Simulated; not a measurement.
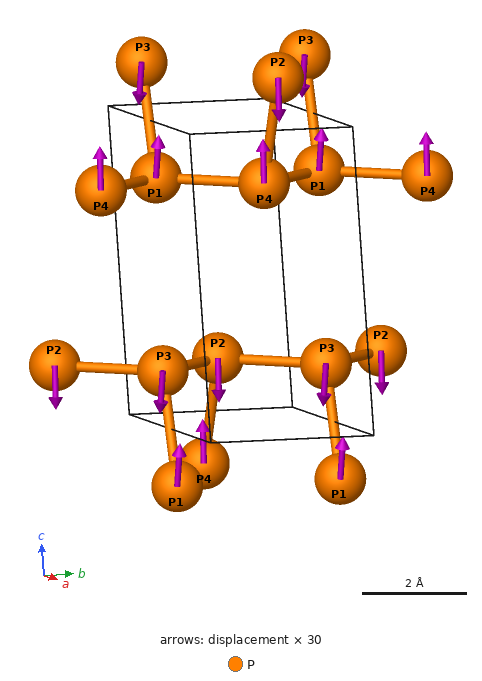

A relaxation of crystalline P (a generated structure, set up in P2/m). The starting structure is drawn; purple arrows show the displacements (the part carried along by the change of the cell is left out), 30 times their true length.

Style: ball-and-stick. Shown: the cell of the calculation, slightly off an axis.

The calculation used DFT PBE, scalar-relativistic, plane waves, PAW.

The input:
```yaml
crystal:
  lattice:
    - [4.6382663099, 0.0, 0.0466653925]
    - [0.0, 3.3378313509, 0.0]
    - [-1.2674650816, 0.0, 5.8347151501]
  atoms:
    - { symbol: P, position: [0.5408078537, 0.0, 0.8171949766] }
    - { symbol: P, position: [0.1341879553, 0.5, 0.1830384065] }
    - { symbol: P, position: [0.4591921463, 0.0, 0.1828050234] }
    - { symbol: P, position: [0.8658120447, 0.5, 0.8169615935] }
basis:
  ecutwfc: 420
kpoints:
  mp_grid: { grid: [8, 10, 6] }
hamiltonian:
  xc: pbe
scf:
  occupations: { method: gaussian, width: 0.01 }
output:
  forces: true
  stress: true
  eigenvalues: true
relax:
  adjacent_minimum: "off"
  f_tol: 0.01
  max_steps: 30
  cell: { stress_tol: 0.1, fix: [volume] }
```

Launched with:
```bash
dft run input.yaml --threads 1 --pin off --max-ram 2560MiB --backend cpu --events-out ev --progress --plain --runs-dir out
```

Q: What happened in the run?

A: Over 3 accepted moves (4 points after the start) the energy falls by 14.3 meV per cell of the calculation. The largest force component goes from 0.18 to 0.0031 eV/Å. The pressure goes from −1.85 to −0.14 GPa. At 1 point the geometry stayed and the basis and grid were re-selected for the new cell (energy shift of less than 0.05 meV per cell of the calculation at most each time). The largest moves relative to the cell, 0.029 Å, are those of P1, P2, P3 and P4. P1 goes along [1 0 2]. The drawn cell changes at constant volume: a 4.639 → 4.615 Å (−0.5 %), b 3.338 → 3.305 Å (−1.0 %), c 5.971 → 6.052 Å (+1.4 %), β 101.7° → 101.3°. Near-neighbour distances that change, for instance: P1–P3 2.290 → 2.267 Å, P1–P4 2.249 → 2.227 Å, P2–P4 2.286 → 2.264 Å. The space group stays P2/m (No. 10). Cost: 69 s on 1 thread of Arm Neoverse V1 (shared host), peak memory 0.46 GiB.
